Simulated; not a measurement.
```cif
data_structure
_symmetry_space_group_name_H-M 'P 1'
_symmetry_Int_Tables_number 1
_cell_length_a 5.2381
_cell_length_b 5.3395
_cell_length_c 6.9128
_cell_angle_alpha 73.915
_cell_angle_beta 80.277
_cell_angle_gamma 87.526
_cell_volume 183.10
loop_
_atom_site_label
_atom_site_type_symbol
_atom_site_fract_x
_atom_site_fract_y
_atom_site_fract_z
_atom_site_occupancy
Ti1 Ti 0.68561 0.08498 0.35250 1
Ti2 Ti 0.15813 0.73153 0.35631 1
Ti3 Ti 0.18969 0.23994 0.33845 1
Ti4 Ti 0.76297 0.40908 0.66318 1
Ti5 Ti 0.49730 0.92180 0.96492 1
Ti6 Ti 0.01079 0.56337 0.97494 1
Rh1 Rh 0.66079 0.59239 0.30710 1
Rh2 Rh 0.90253 0.92625 0.67343 1
Rh3 Rh 0.40193 0.79378 0.64839 1
Rh4 Rh 0.25680 0.31049 0.67704 1
Rh5 Rh 0.50058 0.39803 0.00568 1
Rh6 Rh 0.97377 0.03276 0.03706 1
```

Space group P1; a generated structure, not necessarily the stable one; computed without spin polarisation.

Method: DFT PBE, scalar-relativistic, plane waves, PAW.

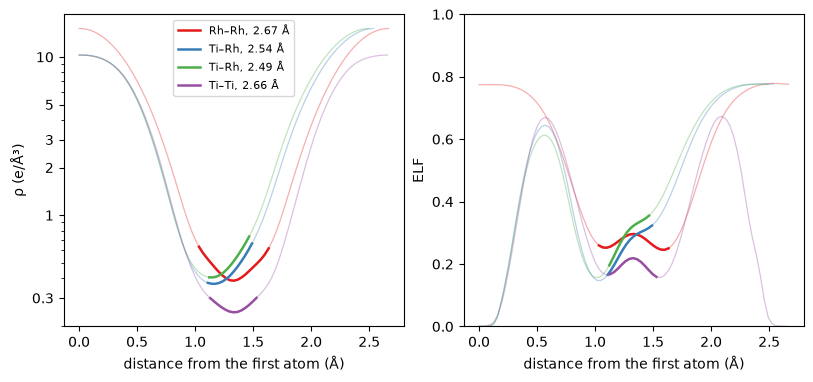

TiRh. Valence charge density (pseudo) and ELF along straight lines between neighbouring atoms. Thin, pale parts lie inside the atomic spheres.

Core electrons are frozen (PAW), and the valence fields are smoothed inside the atomic spheres.

### Compare the contacts.

Rh–Rh (2.67 Å): the density is about 0.39 e/Å³ at the midpoint; the ELF is about 0.30 at the midpoint: no localised pair shows between them.
Ti–Rh (2.54 Å): ρ at the midpoint is about 0.4 e/Å³; the ELF is about 0.25 at the midpoint; no localised pair shows between them.
Ti–Rh (2.49 Å): ρ is about 0.44 e/Å³ halfway; the ELF is about 0.30 at the midpoint; no shared electron pair shows on this line.
Ti–Ti (2.66 Å): ρ at the midpoint is about 0.24 e/Å³; the ELF is about 0.20 at the midpoint (no shared electron pair shows on this line).

Time and hardware: the PBE single point behind this (12 atoms in its input) took 2.1 min on 4 threads of Intel Xeon at 2.7 GHz, with a peak memory of 1.8 GiB. Command: `dft run input.yaml --threads 4 --pin off --max-ram 9216MiB --backend cpu --events-out ev --progress --plain --runs-dir out`. The host was shared, so the time is rough. The program was a development build.
